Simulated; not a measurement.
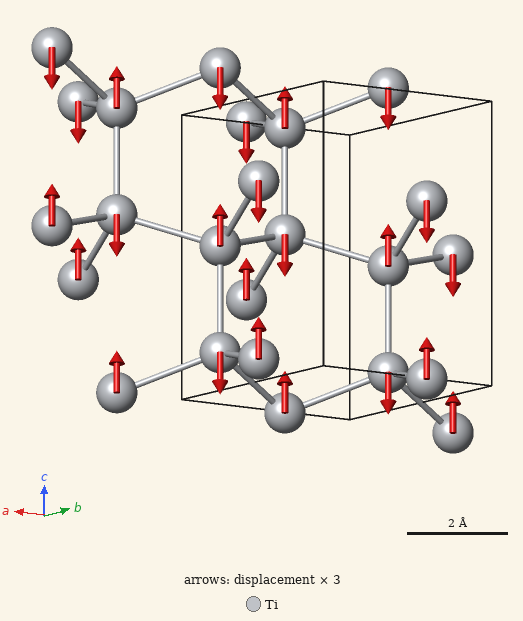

This is a relaxation of a crystal of Ti (built on the lonsdaleite_194 type) (coarse preliminary run). The starting structure is drawn; red arrows show the displacements (the part carried along by the change of the cell is left out), 3 times their true length.

A ball-and-stick model of the cell of the calculation, repeated 2 × 1 × 1 with one cell outlined, seen from a free direction.

Case: lonsdaleite type (P6_3/mmc, No. 194).

The calculation used an electronic-structure code, DFT PBEsol, scalar-relativistic, plane waves, PAW. Set-up: plane-wave cutoff 420 eV; k-point mesh 6 × 6 × 4; occupations gaussian; smearing width 0.1 eV; no spin polarisation; cell and atoms relaxed; force threshold 0.04 eV/Å; at most 70 steps.

Q: What happened in the run?

A: The largest moves relative to the cell, 0.30 Å, are those of Ti atoms. The volume changes by +30.3 %, with a = b 3.646 → 4.684 Å (+28.5 %), c 6.016 → 4.748 Å (−21.1 %). Some distances before and after: Ti–Ti 3.760 → 2.374 Å, Ti–Ti 2.235 → 2.704 Å, Ti–Ti 2.256 → 2.374 Å. New near contacts form: Ti–Ti (3.76 → 2.37 Å). The space group (tolerance 0.01 Å) goes from P6_3/mmc (No. 194) to P6/mmm (No. 191). After 12 accepted moves (14 points after the start) the energy has fallen by 970 meV per atom. The largest force component goes from 0.13 to 0.0021 eV/Å. Pressure: 9.40 GPa at the start and 0.05 GPa at the end. The SCF was repeated twice at an unchanged geometry on a basis and grid sized afresh for the cell, which shifted the energy by 60.5 meV per atom at most. The run took roughly 50 core-seconds on a shared host.
